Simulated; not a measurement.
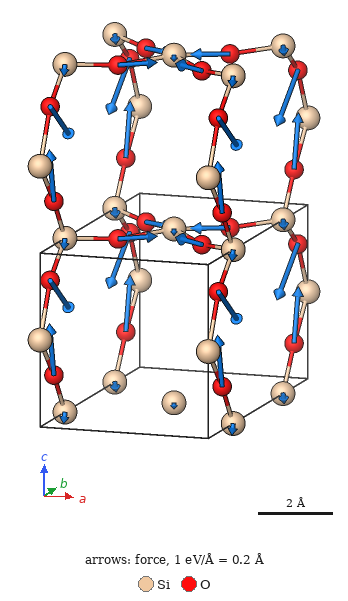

Starting geometry of solid SiO2 (a generated structure, set up in Pmm2) (coarse preliminary run) with the computed forces as blue arrows. Style: ball-and-stick. Shown: the cell of the calculation, repeated 1 × 1 × 2 with one cell outlined, slightly off an axis.

Computed with DFT PBE, scalar-relativistic, plane waves, PAW.

The input:
```yaml
crystal:
  lattice:
    - [4.82332697, 0.0, 0.0]
    - [0.0, 8.48075036, 0.0]
    - [0.0, 0.0, 4.82332697]
  atoms:
    - { symbol: Si, position: [0.0, 0.0, 0.5] }
    - { symbol: Si, position: [0.5, 0.5, 0.0] }
    - { symbol: Si, position: [0.0, 0.25, 0.0] }
    - { symbol: Si, position: [0.0, 0.75, 0.0] }
    - { symbol: O, position: [0.0, 0.13908696, 0.25057637] }
    - { symbol: O, position: [0.0, 0.10067088, 0.80861428] }
    - { symbol: O, position: [0.0, 0.86091304, 0.25057637] }
    - { symbol: O, position: [0.0, 0.89932912, 0.80861428] }
    - { symbol: O, position: [0.25053059, 0.35900995, 0.97500483] }
    - { symbol: O, position: [0.74946941, 0.35900995, 0.97500483] }
    - { symbol: O, position: [0.25053059, 0.64099005, 0.97500483] }
    - { symbol: O, position: [0.74946941, 0.64099005, 0.97500483] }
basis:
  ecutwfc: 420
kpoints:
  mp_grid: { grid: [4, 2, 4] }
hamiltonian:
  xc: pbe
scf:
  occupations: { method: gaussian, width: 0.1 }
  lower_state_search: "off"
output:
  forces: true
  stress: true
  eigenvalues: true
relax:
  adjacent_minimum: "off"
  f_tol: 0.04
  max_steps: 70
  cell: { stress_tol: 0.4 }
```

Command:
```bash
dft run input.yaml --threads 1 --pin off --max-ram 2560MiB --backend cpu --events-out ev --progress --plain --runs-dir out
```

> What follows when this structure is relaxed?

It isn't relaxed: the largest force vector, on O atoms, is 10.87 eV/Å. The final displacements follow the starting forces only in part (cosine between the two patterns 0.77). The largest moves relative to the cell, 0.53 Å, are those of O6 and O8. O8 goes along [0 −1 −2]. Largest moves by element: O 0.53 Å, Si 0.01 Å. The volume changes by +6.7 %, with a = c 4.823 → 5.049 Å (+4.7 %), b 8.481 → 8.255 Å (−2.7 %). Near-neighbour distances that change, for instance: O6–O8 1.708 → 2.378 Å, Si3–O10 1.526 → 1.619 Å, Si1–O6 1.716 → 1.663 Å, Si3–O6 1.567 → 1.619 Å. Among the angles between lasting bonds that change: O6–Si1–O8 59.7° → 91.3°, O5–Si3–O6 88.2° → 114.6°, O5–Si1–O6 105.7° → 88.7°. The space group (tolerance 0.01 Å) goes from Pmm2 (No. 25) to P4_2/mmc (No. 131). After 6 accepted moves (8 points after the start) the energy has fallen by 526 meV per atom. Largest force component: 9 eV/Å at the start, 0.0046 eV/Å at the end. The pressure goes from 16.24 to 0.06 GPa. At 2 points the geometry stayed and the basis and grid were re-selected for the new cell (energy shift of 5.5 meV per atom at most each time).

The PBE cell relaxation behind this (12 atoms in its input) took 2 min on one thread of Intel Xeon Platinum 8259CL (Skylake/Cascade Lake), with a peak memory of 0.5 GiB. The host was shared with other jobs. The program was a development build.
